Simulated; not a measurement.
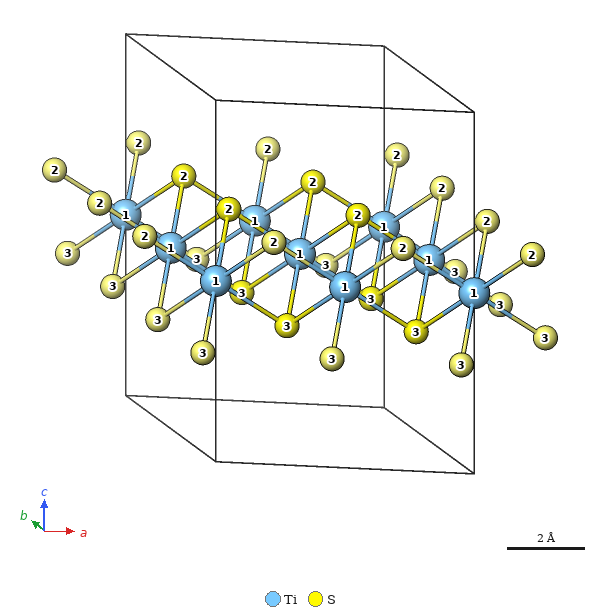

**Figure 1.** The structure as given in the input (ball-and-stick view of the 2 × 2 repeat of the cell, with the vacuum cut short, seen slightly off an axis; neighbours outside the cell are drawn fainter; atoms are numbered from 1 in the order of the input). Near neighbours in the crystal (not all of them lie inside the picture): Ti has 6 S at 2.42 Å; S has 3 Ti at 2.42 Å.

TiS2: Wannier-function calculation

The run: Wannier-function calculation of TiS2 (slab, 3 atoms in the cell). Method and program: maximally localised Wannier functions of r2SCAN bands, plane waves, PAW, no spin polarisation.

The geometry comes from this level: r2SCAN. It belongs to a series of runs on one base structure; here: anion s p. Figures and captions count atoms from 1; the log counts them from 0 in places.

Input:
```yaml
crystal:
  lattice:
    - [3.4254991106, 0.0, 0.0]
    - [-1.7127495553, 2.9665692504, 0.0]
    - [0.0, 0.0, 30.1131831856]
  atoms:
    - { symbol: Ti, position: [0.0, 0.0, 0.2988724222] }
    - { symbol: S, position: [0.3333333333, 0.6666666667, 0.3454002974] }
    - { symbol: S, position: [0.6666666667, 0.3333333333, 0.2523445471] }
  periodic: [true, true, false]
kpoints:
  mp_grid: { grid: [6, 6, 1] }
  band_path:
    path:
      - [0, 0, 0]
      - [0.5, 0, 0]
      - [0.3333333333333, 0.3333333333333, 0]
      - [0, 0, 0]
    npoints: 10
hamiltonian:
  xc: r2scan
scf:
  occupations: { method: fermi_dirac, width: 0.02 }
  n_extra_bands: 6
output:
  forces: false
  stress: false
  eigenvalues: true
  wannier:
    kmesh: [6, 6, 1]
    projections: [{ species: S, l: s, shell: 3 }, { species: S, l: p, shell: 3 }]
    minimise: true
    write_hr: true
    conv_tol: 1.0e-08
    max_iter: 3000
```

File wannier.win:
```
! dft wannier90 interface
! projections by site (counted from 0) and shell: 1 3S, 2 3S, 1 3P, 2 3P
! states of the run's bands (counted from 1): 5-12
! their least projectability: 0.6382
num_bands = 8
num_wann  = 8
num_iter  = 2000
conv_tol = 1e-8
conv_window = 5
guiding_centres = true
write_hr = true

begin unit_cell_cart
Ang
        3.425499110588106                      0.0                      0.0
       -1.712749555294053       2.9665692504103003                      0.0
                      0.0                      0.0            30.1131831856
end unit_cell_cart

begin atoms_frac
Ti                       0.0                      0.0       0.2988724222333333
S         0.3333333333333333       0.6666666666666666      0.34540029738333333
S         0.6666666666666666       0.3333333333333333       0.2523445470833333
end atoms_frac

mp_grid = 6 6 1
```

Command:
```bash
dft run input.yaml --threads 4 --pin off --max-ram 5529MiB --backend cpu --events-out ev --progress --plain --runs-dir out
```

Output:
```
scf.n_extra_bands = 6 over 12 filled bands (N_el = 24.0): the run solves 18 bands
Engine: dft, aarch64-unknown-linux-gnu
Pseudopotentials: kind: paw
Pseudopotential: Ti, paw, valence charge 12, recommended cutoff 500 eV (meta_gga), Ti.paw
Pseudopotential: S, paw, valence charge 6, recommended cutoff 500 eV (meta_gga), S.paw
Functional definition: r2SCAN
  parameter k0 = 0.174
  parameter k1 = 0.065
  parameter a1 = 4.9479
  exchange = r2scan_x(k0 = k0, k1 = k1, a1 = a1)
  correlation = r2scan_c
Crystal: 3 atoms, lattice volume = 306.010 Å³
Basis set: ecut = 500 eV, 7801 PW (Γ), exchange–correlation on 100×100×900 points (64 copies of the dense FFT grid, shifted against one another)
Bands: 18, of which v1, the nominal top of the filled ones, is band 12 counted from 1 (11 counted from 0)
Symmetry: 12 space group operations
Space group: P-3m1 (ITA 164), of the structure as read, at distance tolerance 6.7e-5 Å
k-points: 7 of 36
Non-local potential: Ti, projectors of the file, l = 0: 3, l = 1: 2, l = 2: 3, l = 3: 1
Non-local potential: S, projectors of the file, l = 0: 2, l = 1: 2, l = 2: 2
PAW form: soft (Blöchl's): semilocal exchange-correlation on the pseudo side does not see the compensation charge
PAW frozen core: Ti, regenerated for the run's functional (the file was generated under x = pbe(κ = 0.804, μ = 0.2195149727645171), c = pbe(β = 0.06672455060314922))
PAW frozen core: S, regenerated for the run's functional (the file was generated under x = pbe(κ = 0.804, μ = 0.2195149727645171), c = pbe(β = 0.06672455060314922))
PAW one-centre angular grid: Ti, 590 points (default); XC on 160 Gauss nodes
PAW one-centre angular grid: S, 302 points (default); XC on 160 Gauss nodes
Initial density: superposition of atomic densities (neutral atoms: chi_scale 0, normalization atom), corrected by the library's trained network
Initial wavefunctions: pseudopotential atomic-orbital guess
Functional: x = r2scan, c = r2scan; τ floored in thin density (d = 2e-4 eV/Å³)
SCF iter   1: F=—  HF=-4320.448315 eV  |F-HF|=—  |Δ(HF+E_count)|=         —  Δρ=9.41e-3  dr2=4.96e-1  dr2_τ=4.48e-2  ethr=1.77e-3  ⟨swp⟩=14.7  Hψ=1123  notcnv=0
preconditioner: auto → none  [insulator: Δε(μ)=0.614 eV  Ē_g=8.775 eV  σ=0.020 eV  W_gap=1.00  n_scr=16 (ndim 8)  ℏωp=8.5 eV  f_vac=0.777  D(μ)=0.00/eV (n_scr^D=0)  ε∞_Penn≈1.9]
SCF iter   2: F=—  HF=-4320.848051 eV  |F-HF|=—  |Δ(HF+E_count)|=   4.00e-1  Δρ=2.49e-2  dr2=3.90e0  dr2_τ=1.35e-1  ethr=1.77e-3  ⟨swp⟩=4.1  Hψ=369  notcnv=0  defer=7  recentre
preconditioner: auto → LDOS  [insulator: Δε(μ)=0.053 eV  Ē_g=8.056 eV  σ=0.020 eV  W_gap=0.51  n_scr=16 (ndim 8)  ℏωp=8.5 eV  f_vac=0.777  D(μ)=2.50/eV (n_scr^D=10)  ε∞_Penn≈2.1  β→1.0]
SCF iter   3: F=—  HF=-4320.439428 eV  |F-HF|=—  |Δ(HF+E_count)|=   4.09e-1  Δρ=3.72e-3  dr2=7.36e-2  dr2_τ=8.51e-4  ethr=1.77e-3  ⟨swp⟩=4.6  Hψ=319  notcnv=0  defer=7
SCF iter   4: F=—  HF=-4320.430528 eV  |F-HF|=—  |Δ(HF+E_count)|=   8.90e-3  Δρ=6.98e-4  dr2=2.44e-3  dr2_τ=9.11e-5  ethr=3.07e-4  ⟨swp⟩=3.6  Hψ=277  notcnv=0  defer=6
SCF iter   5: F=—  HF=-4320.430598 eV  |F-HF|=—  |Δ(HF+E_count)|=   6.91e-5  Δρ=4.04e-4  dr2=8.22e-4  dr2_τ=2.35e-5  ethr=1.02e-5  ⟨swp⟩=3.0  Hψ=268  notcnv=0  defer=6
SCF iter   6: F=—  HF=-4320.430493 eV  |F-HF|=—  |Δ(HF+E_count)|=   1.05e-4  Δρ=3.53e-5  dr2=7.43e-6  dr2_τ=6.05e-7  ethr=3.42e-6  ⟨swp⟩=2.7  Hψ=195  notcnv=0  defer=6
SCF iter   7: F=—  HF=-4320.430483 eV  |F-HF|=—  |Δ(HF+E_count)|=   1.00e-5  Δρ=1.02e-5  dr2=2.48e-7  dr2_τ=2.64e-8  ethr=3.10e-8  ⟨swp⟩=3.3  Hψ=254  notcnv=0  defer=6
SCF iter   8: F=—  HF=-4320.430483 eV  |F-HF|=—  |Δ(HF+E_count)|=   3.06e-9  Δρ=7.08e-6  dr2=2.01e-7  dr2_τ=8.89e-9  ethr=4.17e-10  ⟨swp⟩=14.6  Hψ=610  notcnv=0
SCF iter   9: F=-4320.430483 eV  HF=-4320.430483 eV  |F-HF|=2.95e-8  |Δ(HF+E_count)|=   1.51e-8  Δρ=3.06e-6  dr2=3.69e-8  dr2_τ=4.15e-10  ethr=4.17e-10  ⟨swp⟩=2.6  Hψ=345  notcnv=0
SCF 1 converged in 9 iterations: F = -4320.430483 eV  dr2 = 3.69e-8
  greatest PAW one-centre occupation: 1.000 electrons in one spin orbital (limit 2), on the Ti atom at site 0 (counted from 0), in its partial waves of l = 1
```

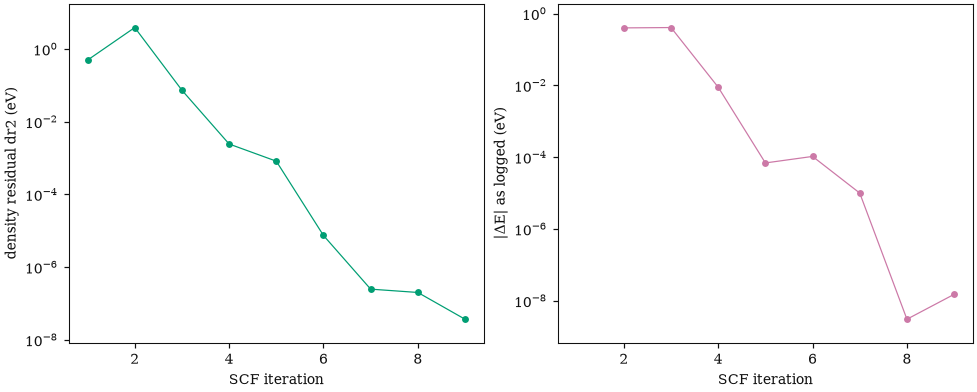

**Figure 2.** Convergence of the self-consistent field: density residual dr2 and size of the energy change against the SCF iteration. The residual comes down, with one marked jump up, by a factor of about 8, at step 2.

```
NSCF: frozen V_eff on 31 k-points
NSCF: frozen V_eff on 10 k-points
WARN: eigensolver did not converge in 10 slots of this pass, the one above among them; of largest residual over every band (k=3): 1 band(s) unlocked (lowest unlocked band 17, counted from 0; max residual 1.42e-1 eV among the unlocked bands, 1.42e-1 eV over every band); of lowest unlocked band (k=0): band 17
the Wannier pass solved 10 of the 36 points of its mesh, and has the states at the others by symmetry: states obtained by the crystal's operations at points that were solved too leave a residual of 2.68e-13 eV (read by the count's bands and the next), within 6.67e-6 eV
SCF converged after 9 iterations
Free energy (F): -4320.430483 eV
Harris-Foulkes:  -4320.430483 eV  (|F-HF|=2.95e-8)
Internal energy: -4320.430469 eV  (E = F + TS)
E sigma→0 (E₀):  -4320.430476 eV
Entropy (-TS):   -0.000014 eV (-0.005 meV/atom)
Fermi energy:    -5.948403 eV
--- Per-component energies (eV) ---
  E_band       = -564.647149
  E_kinetic    = 484.912814
  E_local      = -33233.864726  (includes V_loc(G=0)·N_el)
  E_nonlocal   = 61.233963
  E_hartree    = 16307.679132
  E_xc         = -277.228236
  E_vxc        = -323.043160  (∫ρ·V_xc dr)
  E_paw        = -2274.050019  (= ΣΔE_a)
  E_vpaw       = -187.481345  (= ΣTr[D̂ρ^β])
  E_aug_tail   = 0.000095  (compensation charges beyond the density's cutoff)
  E_vtau       = 18.245316  (kinetic-family band-sum trace: ∫τ·v_τ [+ j·A + Jᵃ·Aᵃ] dr)
  E_ewald      = 14611.359499
  E_core_change = -0.472991  (= ΣΔE_core)
  E_smearing   = -0.000014  (= −TS)
  E_closure    = 0.000000  (closes the sum)
  Σ components = -4320.430483   (vs F -4320.430483, Δ=0.00e0)
--- Band table (eV; the first three rows and the last of 7) ---
  k-point 0: bands = ["-66.2443", "-41.4076", "-41.3503", "-41.3503", "-20.2222", "-18.8896", "-10.7469", "-9.0867", "-9.0867", "-7.4635", "-6.1083", "-6.1083", "-5.4861", "-5.4861", "-4.7045", "-2.2308", "-2.2308", "-0.1194"]
  k-point 1: bands = ["-66.2414", "-41.4012", "-41.3820", "-41.3574", "-19.9022", "-18.8021", "-10.3897", "-9.7568", "-8.9878", "-7.9172", "-7.0064", "-6.9797", "-5.3252", "-4.6793", "-4.3168", "-2.9593", "-2.4503", "0.3888"]
  k-point 2: bands = ["-66.2357", "-41.4454", "-41.3880", "-41.3718", "-19.1537", "-18.6188", "-10.6019", "-10.0494", "-9.3583", "-8.9250", "-7.5444", "-7.5119", "-5.6253", "-4.3866", "-4.0474", "-2.5588", "-2.4233", "0.9913"]
  k-point 6: bands = ["-66.2314", "-41.4375", "-41.4375", "-41.3785", "-18.4704", "-18.4704", "-10.3638", "-10.3638", "-10.2243", "-8.7705", "-8.5573", "-8.5573", "-4.7867", "-4.2567", "-4.2567", "-2.7139", "-2.7139", "2.1973"]
Wannier search: line search 1 of at most 3000: gauge-dependent spread (as the search counts it) 3.9031132 Å², largest recent change 6.1e-1 Å² and fall left 7.0e-2 Å² against conv_tol 1.0e-8 Å², 0 stops escaped
```

File wannier.spreads.toml:
```
omega_i_ang2 = 11.300151865197563
omega_d_ang2 = 0.031034279205577133
omega_od_ang2 = 2.004242717233232
omega_total_ang2 = 13.335428861636373
least_projectability = 0.6381589080421252
b_vectors_match_mmn = true
n_iter = 32
converged = true
rejected_fitted_steps = 2

[[wannier]]
r = [1.7127493652777233, 0.9888564407585098, 7.260121381810863]
spread = 1.5216805732157468

[[wannier]]
r = [-0.0000001880768084695939, 1.9777128690088024, 10.739878616577743]
spread = 1.521680575371505

[[wannier]]
r = [0.0000002452039721478899, 1.4270023321548304, 9.965432078413716]
spread = 1.7153445509762264

[[wannier]]
r = [1.2358203810858042, 0.7135011376629276, 8.034568068042786]
spread = 1.7153445664643812

[[wannier]]
r = [1.7127495901157426, 1.5395668753368328, 8.034567951547722]
spread = 1.715344610682763

[[wannier]]
r = [0.4769292232323132, 2.2530682380935456, 9.965432201509591]
spread = 1.7153446475333993

[[wannier]]
r = [-0.4769292676830034, 2.2530678982072923, 9.965431928271848]
spread = 1.7153446613868226

[[wannier]]
r = [2.189678894200258, 0.7135012123996383, 8.034567772398837]
spread = 1.7153446760053015

[[curvature_check]]
after_line_search = 14
omega_tilde_before_ang2 = 2.564479858710461
krylov_steps = 47
lowest_ritz_value_ang2 = -1.1287673164252128
residual_ang2 = 3.4132494554490347e-18
settled = true
first_negative_step = 3
curvature_along_ang2 = -1.117949630963484
angle_rad = 0.6861306116076272
omega_tilde_after_ang2 = 2.3578031802124952
outcome = "escaped"

[[curvature_check]]
after_line_search = 32
omega_tilde_before_ang2 = 2.0352769964388093
krylov_steps = 28
lowest_ritz_value_ang2 = 0.5835966710712253
residual_ang2 = 3.4503900680654915e-9
settled = true
outcome = "no-negative-curvature"
```

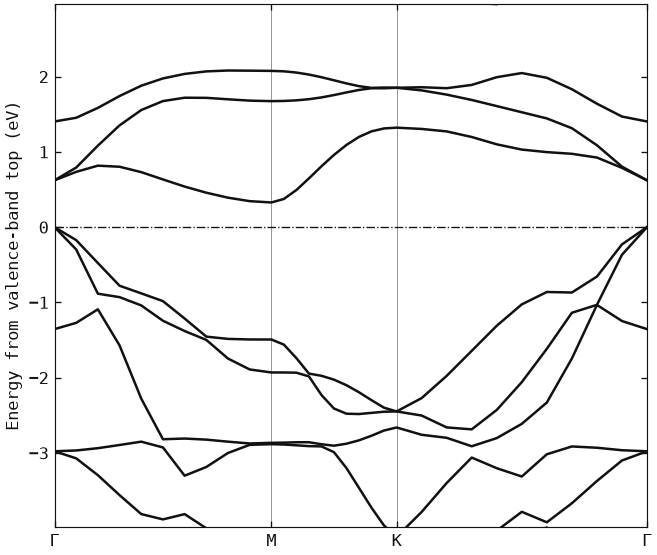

**Figure 3.** Band structure along Γ–M–K–Γ, with energies from the valence-band top. There is a gap of 0.33 eV on this path, indirect, from Γ to M.

Summary:

| quantity | value |
| --- | --- |
| outcome | converged |
| electrons treated | 24 |
| free energy | −4320.4305 eV |
| total spread of the Wannier functions | 13.335 Å² |
| Fermi energy | −5.948 eV |
| band gap | 0.33 eV |
| hardware | 4 threads of Arm Neoverse V1, 24 GiB of memory available, shared host |
| wall time | 8.5 s (CPU time 32 s) |
| peak memory | 0.99 GiB |

The program warns: the eigensolver left some states unconverged.
